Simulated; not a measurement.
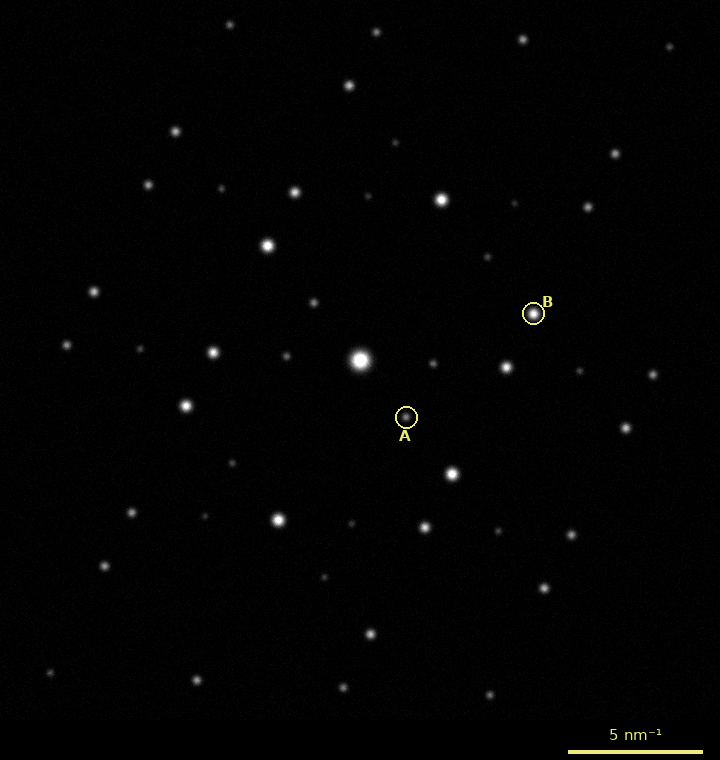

Simulated selected-area electron diffraction pattern (100 kV, kinematic approximation, thin crystal, B = 1 Å² for all atoms). Two individuals of a reflection twin are superposed (a geometric construction: whether this twin forms is not tested; the second individual is smaller and so fainter). Crystal: LuAg, space group Pm-3m (No. 221), a = 3.634 Å, zone axis [210]. Structure: the end point of a relaxation (final pressure about -7.5 GPa) with DFT, PAW plane waves, pbesol, spin-orbit; the starting structure was generated, so it need not be a known form of this composition.

```csv
atom,site,symmetry,x,y,z
Lu,1b,m-3m,0.5000,0.5000,0.5000
Ag,1a,m-3m,0.0000,0.0000,0.0000
```

In the first individual spot A is 0 0 -1 and spot B is -1 2 -1.

Q: On which plane is the crystal twinned?

A: (1-2-1). The spot positions of the combined pattern are mirror-symmetric about the row through 1 -2 -1 (d = 1.484 Å), which both individuals share, while a single individual has only symmetry 2mm without that mirror line. Friedel's law adds the mirror line at right angles, so a twin on (1-25) would give the same picture; the more widely spaced plane was used.

Q: Which other reflections coincide?

A: Off the common row, 0 0 3, 1 -2 2 and their kin fall on spots of the second individual; about 27 % of the first individual's visible spots are shared.

The run behind this (2 atoms in its input) needed 16 s of wall time on 2 threads (processor not recorded). Command: `dft run input.yaml --threads 2 --pin off --max-ram 3584MiB --backend cpu --events-out ev --progress --plain --runs-dir out`. The program was a development build.
